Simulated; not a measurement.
# A homologous series of junctions, from (GeH2)2 chain with isocyanide ends, between Au (111) faces with adatoms

How fast does the conductance fall as the molecule grows?

Program: an electronic-structure code. Level of theory: DFT PBE, plane waves, PAW; relaxation of a junction, electrodes held but for their tips, in the first sound run; inputs show where later runs differ. Results are calculated unless marked as measured.

### Step 1. Starting point

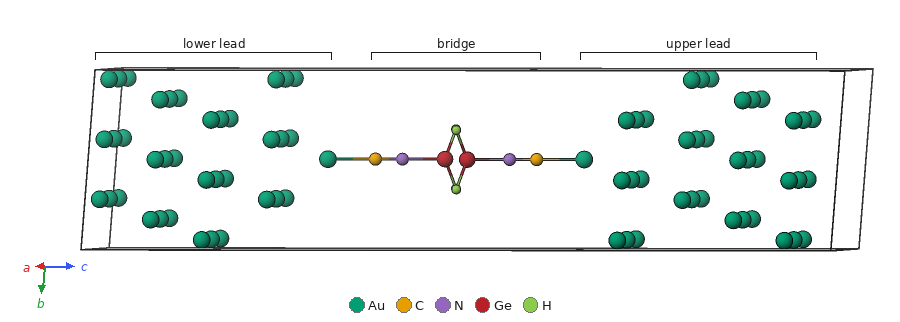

The cell as given, from the side, with the c axis across the page (gold teal, carbon orange, nitrogen purple, germanium red, hydrogen green).

The cell holds 84 atoms: 74 Au, 2 C, 2 N, 2 Ge and 4 H. Cell: a = 8.825 Å, b = 8.825 Å, c = 32.331 Å, α = 90.0°, β = 90.0°, γ = 60.0°. Electrodes: Au (111) 3x3 face with an adatom; the apex atoms were set 11.051 Å apart; the free molecule is [C-]#[N+][GeH2][GeH2][N+]#[C-]. Regions: lower lead, 37 atoms (37 Au); bridge, 10 atoms (2 C, 2 N, 2 Ge and 4 H); upper lead, 37 atoms (37 Au). The structure is stacked along c, and the current runs across the ab planes.

### Step 2. Relaxing the junction, 84 atoms, molecule oligogermane 2, isocyanide ends, units 2

The bridge and the electrodes' tips relax, while 72 atoms stay at the lead's spacing, so that the ends still repeat as a lead.

input.yaml reads:

```yaml
crystal:
  lattice:
    - [8.8246926292, 0.0, 0.0]
    - [4.4123463146, 7.6424079975, 0.0]
    - [0.0, 0.0, 32.3309004628]
  atoms:
    - { symbol: Au, position: [0.722222222, 0.722222222, 0.0] }
    - { symbol: Au, position: [0.722222222, 0.055555556, 0.0] }
    - { symbol: Au, position: [0.722222222, 0.388888889, 0.0] }
    - { symbol: Au, position: [0.055555556, 0.722222222, 0.0] }
    - { symbol: Au, position: [0.055555556, 0.055555556, 0.0] }
    - { symbol: Au, position: [0.055555556, 0.388888889, 0.0] }
    - { symbol: Au, position: [0.388888889, 0.722222222, 0.0] }
    - { symbol: Au, position: [0.388888889, 0.055555556, 0.0] }
    - { symbol: Au, position: [0.388888889, 0.388888889, 0.0] }
    - { symbol: Au, position: [0.833333333, 0.833333333, 0.074287356] }
    - { symbol: Au, position: [0.833333333, 0.166666667, 0.074287356] }
    - { symbol: Au, position: [0.833333333, 0.5, 0.074287356] }
    - { symbol: Au, position: [0.166666667, 0.833333333, 0.074287356] }
    - { symbol: Au, position: [0.166666667, 0.166666667, 0.074287356] }
    - { symbol: Au, position: [0.166666667, 0.5, 0.074287356] }
    - { symbol: Au, position: [0.5, 0.833333333, 0.074287356] }
    - { symbol: Au, position: [0.5, 0.166666667, 0.074287356] }
    - { symbol: Au, position: [0.5, 0.5, 0.074287356] }
    - { symbol: Au, position: [0.944444444, 0.944444444, 0.148574712] }
    - { symbol: Au, position: [0.944444444, 0.277777778, 0.148574712] }
    - { symbol: Au, position: [0.944444444, 0.611111111, 0.148574712] }
    - { symbol: Au, position: [0.277777778, 0.944444444, 0.148574712] }
    - { symbol: Au, position: [0.277777778, 0.277777778, 0.148574712] }
    - { symbol: Au, position: [0.277777778, 0.611111111, 0.148574712] }
    - { symbol: Au, position: [0.611111111, 0.944444444, 0.148574712] }
    - { symbol: Au, position: [0.611111111, 0.277777778, 0.148574712] }
    - { symbol: Au, position: [0.611111111, 0.611111111, 0.148574712] }
    - { symbol: Au, position: [0.055555556, 0.055555556, 0.222862069] }
    - { symbol: Au, position: [0.055555556, 0.388888889, 0.222862069] }
    - { symbol: Au, position: [0.055555556, 0.722222222, 0.222862069] }
    - { symbol: Au, position: [0.388888889, 0.055555556, 0.222862069] }
    - { symbol: Au, position: [0.388888889, 0.388888889, 0.222862069] }
    - { symbol: Au, position: [0.388888889, 0.722222222, 0.222862069] }
    - { symbol: Au, position: [0.722222222, 0.055555556, 0.222862069] }
    - { symbol: Au, position: [0.722222222, 0.388888889, 0.222862069] }
    - { symbol: Au, position: [0.722222222, 0.722222222, 0.222862069] }
    - { symbol: Au, position: [0.5, 0.5, 0.29194931] }
    - { symbol: C, position: [0.452823126, 0.500000055, 0.353567253] }
    - { symbol: "N", position: [0.426002669, 0.500000086, 0.38859758] }
    - { symbol: Ge, position: [0.383928288, 0.500000386, 0.4437388] }
    - { symbol: Ge, position: [0.616071578, 0.500000357, 0.481973842] }
    - { symbol: "N", position: [0.573997357, 0.500000132, 0.537115073] }
    - { symbol: C, position: [0.547176892, 0.500000084, 0.572145396] }
    - { symbol: H, position: [0.208320758, 0.665729764, 0.454812662] }
    - { symbol: H, position: [0.374049264, 0.334271566, 0.454812777] }
    - { symbol: H, position: [0.791679331, 0.334271245, 0.470899902] }
    - { symbol: H, position: [0.625949647, 0.665729893, 0.470900029] }
    - { symbol: Au, position: [0.5, 0.5, 0.633763334] }
    - { symbol: Au, position: [0.277777778, 0.277777778, 0.702850575] }
    - { symbol: Au, position: [0.277777778, 0.611111111, 0.702850575] }
    - { symbol: Au, position: [0.277777778, 0.944444444, 0.702850575] }
    - { symbol: Au, position: [0.611111111, 0.277777778, 0.702850575] }
    - { symbol: Au, position: [0.611111111, 0.611111111, 0.702850575] }
    - { symbol: Au, position: [0.611111111, 0.944444444, 0.702850575] }
    - { symbol: Au, position: [0.944444444, 0.277777778, 0.702850575] }
    - { symbol: Au, position: [0.944444444, 0.611111111, 0.702850575] }
    - { symbol: Au, position: [0.944444444, 0.944444444, 0.702850575] }
    - { symbol: Au, position: [0.388888889, 0.388888889, 0.777137931] }
    - { symbol: Au, position: [0.388888889, 0.722222222, 0.777137931] }
    - { symbol: Au, position: [0.388888889, 0.055555556, 0.777137931] }
    - { symbol: Au, position: [0.722222222, 0.388888889, 0.777137931] }
    - { symbol: Au, position: [0.722222222, 0.722222222, 0.777137931] }
    - { symbol: Au, position: [0.722222222, 0.055555556, 0.777137931] }
    - { symbol: Au, position: [0.055555556, 0.388888889, 0.777137931] }
    - { symbol: Au, position: [0.055555556, 0.722222222, 0.777137931] }
    - { symbol: Au, position: [0.055555556, 0.055555556, 0.777137931] }
    - { symbol: Au, position: [0.5, 0.5, 0.851425288] }
    - { symbol: Au, position: [0.5, 0.833333333, 0.851425288] }
    - { symbol: Au, position: [0.5, 0.166666667, 0.851425288] }
    - { symbol: Au, position: [0.833333333, 0.5, 0.851425288] }
    - { symbol: Au, position: [0.833333333, 0.833333333, 0.851425288] }
    - { symbol: Au, position: [0.833333333, 0.166666667, 0.851425288] }
    - { symbol: Au, position: [0.166666667, 0.5, 0.851425288] }
    - { symbol: Au, position: [0.166666667, 0.833333333, 0.851425288] }
    - { symbol: Au, position: [0.166666667, 0.166666667, 0.851425288] }
    - { symbol: Au, position: [0.611111111, 0.611111111, 0.925712644] }
    - { symbol: Au, position: [0.611111111, 0.944444444, 0.925712644] }
    - { symbol: Au, position: [0.611111111, 0.277777778, 0.925712644] }
    - { symbol: Au, position: [0.944444444, 0.611111111, 0.925712644] }
    - { symbol: Au, position: [0.944444444, 0.944444444, 0.925712644] }
    - { symbol: Au, position: [0.944444444, 0.277777778, 0.925712644] }
    - { symbol: Au, position: [0.277777778, 0.611111111, 0.925712644] }
    - { symbol: Au, position: [0.277777778, 0.944444444, 0.925712644] }
    - { symbol: Au, position: [0.277777778, 0.277777778, 0.925712644] }
kpoints:
  mp_grid: { grid: [2, 2, 1] }
scf:
  occupations: { method: fermi_dirac, width: 0.1 }
hamiltonian:
  xc: pbe
relax:
  constraints:
    - { sites: [0, 1, 2, 3, 4, 5, 6, 7, 8, 9, 10, 11, 12, 13, 14, 15, 16, 17, 18, 19, 20, 21, 22, 23, 24, 25, 26, 27, 28, 29, 30, 31, 32, 33, 34, 35, 48, 49, 50, 51, 52, 53, 54, 55, 56, 57, 58, 59, 60, 61, 62, 63, 64, 65, 66, 67, 68, 69, 70, 71, 72, 73, 74, 75, 76, 77, 78, 79, 80, 81, 82, 83] }
  f_tol: 0.05
  max_steps: 35
```

On the command line:

```bash
$ dft run input.yaml --threads 16 --pin off --max-ram 61440MiB --backend cuda --events-out ev --progress --plain --runs-dir out --max-vram 78GiB
```

Numbers of over 12 decimals in the logs are rounded to 6 here.

What it wrote:

```text
Warning: the atoms were moved onto the symmetric positions of the space group found under crystal.symmetry.tolerance 1.0e-5 (fractional; no operation is sought that the atoms, as they stand in a round, miss by more than twice it, and no atom is moved by as much as it), and the run uses the moved positions. Before a round's move an operation carried an atom to 1.22e-5 Å from where it should land, the largest such dist [...]
[...]
SCF 1 converged in 11 iterations: F = -982961.885694 eV  dr2 = 1.09e-6
[...]
SCF 2 converged in 6 iterations: F = -982962.135669 eV  dr2 = 1.74e-6
[...]
SCF 3 converged in 6 iterations: F = -982962.181880 eV  dr2 = 6.57e-6
[...]
SCF 4 converged in 5 iterations: F = -982962.194878 eV  dr2 = 6.74e-6
[...]
SCF 5 converged in 6 iterations: F = -982962.201860 eV  dr2 = 4.90e-7
[...]
SCF 6 converged in 7 iterations: F = -982962.203406 eV  dr2 = 1.66e-8
[...]
SCF 7 converged in 4 iterations: F = -982962.204327 eV  dr2 = 1.25e-5
[...]
SCF 8 converged in 4 iterations: F = -982962.204335 eV  dr2 = 8.09e-9
[...]
SCF converged after 4 iterations
[...]
- { symbol: Au, position: [0.611111111, 0.277778, 0.148575] }
    - { symbol: Au, position: [0.611111111, 0.611111111, 0.148575] }
    - { symbol: Au, position: [0.055556, 0.055556, 0.222862] }
    - { symbol: Au, position: [0.055556, 0.388889, 0.222862] }
    - { symbol: Au, position: [0.055556, 0.722222, 0.222862] }
    - { symbol: Au, position: [0.388889, 0.055556, 0.222862] }
    - { symbol: Au, position: [0.388889, 0.388889, 0.222862] }
    - { symbol: Au, position: [0.388889, 0.722222, 0.222862] }
    - { symbol: Au, position: [0.722222222, 0.055556, 0.222862] }
    - { symbol: Au, position: [0.722222, 0.388889, 0.222862] }
    - { symbol: Au, position: [0.722222, 0.722222, 0.222862] }
    - { symbol: Au, position: [0.501517, 0.499552, 0.291196] }
    - { symbol: C, position: [0.476394, 0.499984, 0.351046] }
    - { symbol: N, position: [0.449537, 0.499992, 0.386950] }
    - { symbol: Ge, position: [0.384827, 0.500093, 0.441842] }
    - { symbol: Ge, position: [0.615173, 0.499907, 0.483871] }
    - { symbol: N, position: [0.550463, 0.500008, 0.538763] }
    - { symbol: C, position: [0.523606, 0.500016, 0.574667] }
    - { symbol: H, position: [0.207054, 0.667449, 0.446807] }
    - { symbol: H, position: [0.374076, 0.332922, 0.446814] }
    - { symbol: H, position: [0.792946, 0.332551, 0.478905] }
    - { symbol: H, position: [0.625924, 0.667078, 0.478899] }
    - { symbol: Au, position: [0.498483, 0.500448, 0.634517] }
    - { symbol: Au, position: [0.277777778, 0.277778, 0.702851] }
    - { symbol: Au, position: [0.277778, 0.611111111, 0.702851] }
    - { symbol: Au, position: [0.277778, 0.944444, 0.702851] }
    - { symbol: Au, position: [0.611111111, 0.277778, 0.702851] }
    - { symbol: Au, position: [0.611111111, 0.611111111, 0.702851] }
    - { symbol: Au, position: [0.611111, 0.944444, 0.702851] }
    - { symbol: Au, position: [0.944444, 0.277778, 0.702851] }
    - { symbol: Au, position: [0.944444, 0.611111111, 0.702851] }
    - { symbol: Au, position: [0.944444444, 0.944444, 0.702851] }
    - { symbol: Au, position: [0.388889, 0.388889, 0.777138] }
    - { symbol: Au, position: [0.388889, 0.722222, 0.777138] }
    - { symbol: Au, position: [0.388889, 0.055556, 0.777138] }
    - { symbol: Au, position: [0.722222, 0.388889, 0.777138] }
    - { symbol: Au, position: [0.722222, 0.722222, 0.777138] }
    - { symbol: Au, position: [0.722222222, 0.055556, 0.777138] }
    - { symbol: Au, position: [0.055556, 0.388889, 0.777138] }
    - { symbol: Au, position: [0.055556, 0.722222, 0.777138] }
    - { symbol: Au, position: [0.055556, 0.055556, 0.777138] }
    - { symbol: Au, position: [0.500000, 0.500000, 0.851425] }
    - { symbol: Au, position: [0.500000, 0.833333, 0.851425] }
    - { symbol: Au, position: [0.5, 0.166666667, 0.851425] }
    - { symbol: Au, position: [0.833333, 0.500000, 0.851425] }
    - { symbol: Au, position: [0.833333333, 0.833333, 0.851425] }
    - { symbol: Au, position: [0.833333, 0.166666667, 0.851425] }
    - { symbol: Au, position: [0.166667, 0.500000, 0.851425] }
    - { symbol: Au, position: [0.166666667, 0.833333, 0.851425] }
    - { symbol: Au, position: [0.166667, 0.166666667, 0.851425] }
    - { symbol: Au, position: [0.611111111, 0.611111111, 0.925713] }
    - { symbol: Au, position: [0.611111, 0.944444, 0.925713] }
    - { symbol: Au, position: [0.611111111, 0.277778, 0.925713] }
    - { symbol: Au, position: [0.944444, 0.611111111, 0.925713] }
    - { symbol: Au, position: [0.944444444, 0.944444, 0.925713] }
    - { symbol: Au, position: [0.944444, 0.277778, 0.925713] }
    - { symbol: Au, position: [0.277778, 0.611111111, 0.925713] }
    - { symbol: Au, position: [0.277778, 0.944444, 0.925713] }
    - { symbol: Au, position: [0.277777778, 0.277778, 0.925713] }
```

Wall time 19 s (1 × NVIDIA GB200 with 16 threads of Arm Neoverse V2, shared host); peak memory 1.9 GiB; 57 s of CPU time.

Relaxation path:

```
step  energy less that of the first step (eV)  largest force component (eV/Å)
   1                                   0.0000                          3.5994
   2                                  -0.2500                          0.5807
   3                                  -0.2962                          0.5413
   4                                  -0.3092                          0.1806
   5                                  -0.3162                          0.1369
   6                                  -0.3177                          0.1666
   7                                  -0.3186                          0.0206
   8                                  -0.3186                          0.0173
```

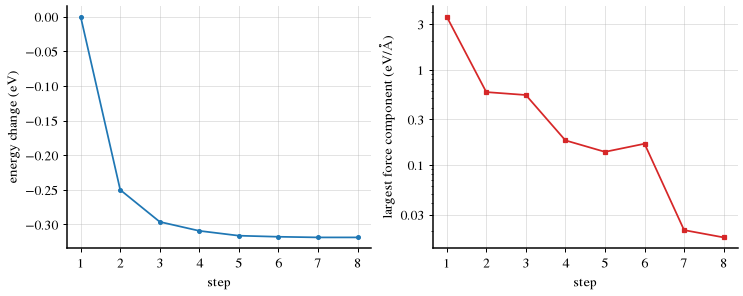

Energy and largest force along the relaxation.

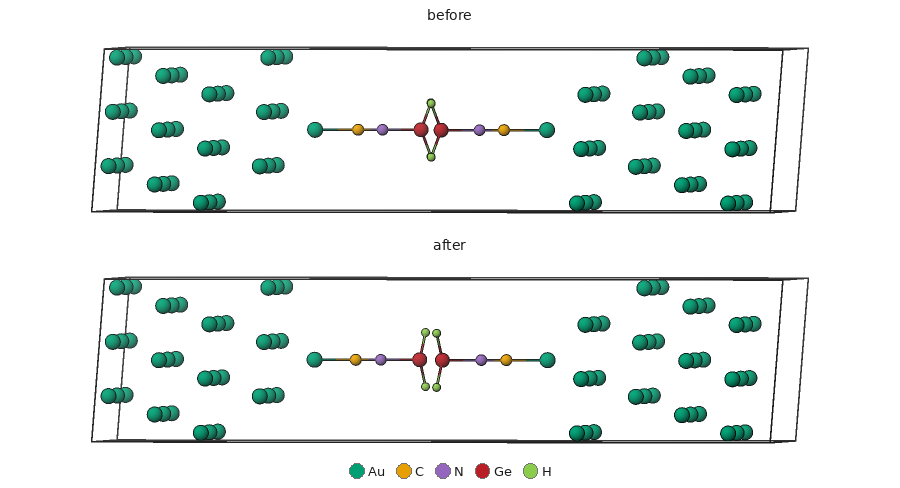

The structure before and after the relaxation, drawn at the same scale.

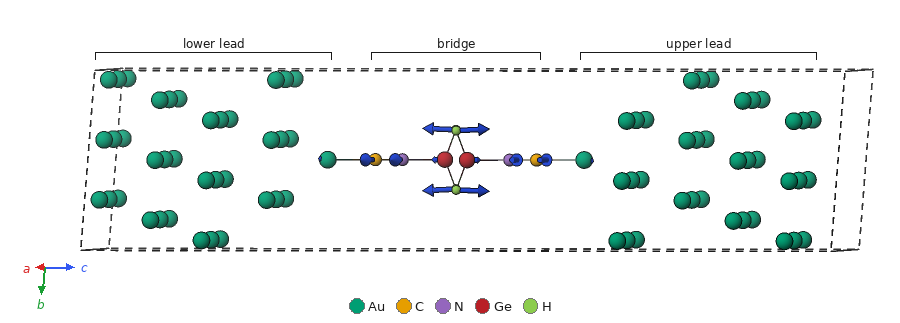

Displacements in the relaxation, exaggerated; the longest in the cell stands for 0.26 Å.

The atoms that moved most (Å):

```
atom      dx      dy      dz  length
 H46   0.004  -0.013   0.259   0.259
 H44  -0.004   0.013  -0.259   0.259
 H45  -0.006  -0.010  -0.259   0.259
 H47   0.006   0.010   0.259   0.259
 C43  -0.208   0.000   0.082   0.223
 C38   0.208   0.000  -0.082   0.223
 N42  -0.208   0.000   0.053   0.214
 N39   0.208   0.000  -0.053   0.214
```

Numbers from this step:

```yaml
energy_at_zero_smearing: -982961.6028 eV
```

The largest force component on a free atom ends at 0.017 eV/Å, under the limit of 0.05. The apex atoms end 11.10 Å apart, and their nearest bridge atoms lie at 1.95 Å (Au–C) and 1.95 Å (Au–C).

(Continued in part 2 of 6.)

[Logs are printed without paths, hosts, clocks, repeated set-up lines and the standing remarks that a program may print on its own settings, such as how far it seeks lower states.]

[Hosts, paths, dates, database ids (printed as entryN), source tags and the programs' standing remarks are cut or masked in the printed files.]
